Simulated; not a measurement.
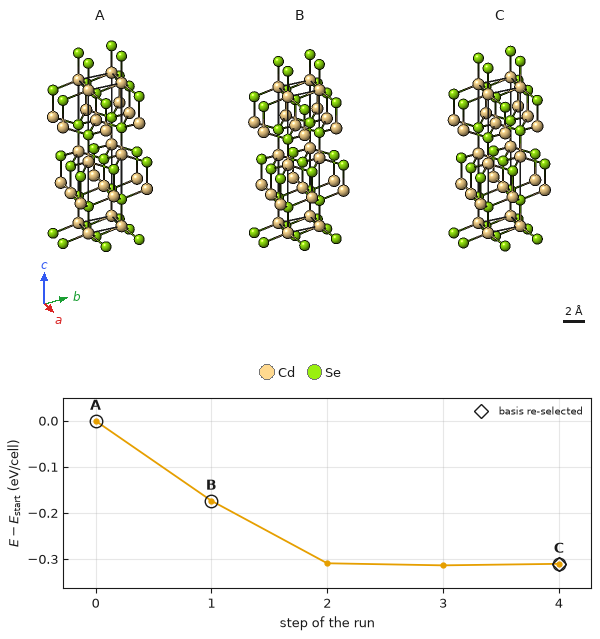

Frames of a relaxation of a crystal of CdSe (built on the 4H polytype type), marked on the history of the run. Style: ball-and-stick. Shown: the cell of the calculation, slightly off an axis.

Computed with DFT, LDA, plane waves, PAW.

Input file:
```yaml
crystal:
  lattice:
    - [4.3826972658, 0.0, 0.0]
    - [-2.1913486329, 3.7955271692, 0.0]
    - [0.0, 0.0, 14.3053196375]
  atoms:
    - { symbol: Cd, position: [0.0, 0.0, -0.0001635496] }
    - { symbol: Cd, position: [0.3333333333, 0.6666666667, 0.2499698784] }
    - { symbol: Cd, position: [0.0, 0.0, 0.4998364504] }
    - { symbol: Cd, position: [0.6666666667, 0.3333333333, 0.7499698784] }
    - { symbol: Se, position: [0.0, 0.0, 0.1874660271] }
    - { symbol: Se, position: [0.3333333333, 0.6666666667, 0.437727644] }
    - { symbol: Se, position: [0.0, 0.0, 0.6874660271] }
    - { symbol: Se, position: [0.6666666667, 0.3333333333, 0.937727644] }
kpoints:
  mp_grid: { grid: [6, 6, 2] }
hamiltonian:
  xc: lda
scf:
  occupations: { method: fermi_dirac, width: 0.02 }
relax:
  f_tol: 0.005
  cell: {}
output:
  write_density: true
  write_potential: true
  elf: true
  volumetric_format: npy
```

Run as
```bash
dft run input.yaml --threads 4 --pin off --max-ram 7372MiB --backend cpu --events-out ev --progress --plain --runs-dir out
```

Question: What happens along the run?

Answer: The energy falls by 0.310 eV per cell of the calculation in 3 accepted moves (4 points after the start). The largest force component goes from 0.004 to 0.0017 eV/Å. The pressure goes from −4.32 to −0.02 GPa. The SCF was repeated once at an unchanged geometry on a basis and grid sized afresh for the cell, which shifted the energy by 3.3 meV per cell of the calculation at most. The atoms keep their places relative to the cell (all moves are under 0.005 Å). The volume changes by −8.8 %, with a = b 4.383 → 4.249 Å (−3.0 %), c 14.305 → 13.873 Å (−3.0 %). Among the contacts that change: Cd1–Se5 2.684 → 2.602 Å, Cd2–Se6 2.686 → 2.605 Å. The space group stays P6_3mc (No. 186). The run took 29 s on 4 threads of Intel(R) Xeon(R) Processor @ 2.70GHz (shared host), peak memory 0.83 GiB. Energy changes below include the shifts from bases selected anew. From step 0 to 1: volume −14.1 %, energy −0.173 eV per cell of the calculation. From step 1 to 4: volume +6.1 %, energy −0.137 eV per cell of the calculation.
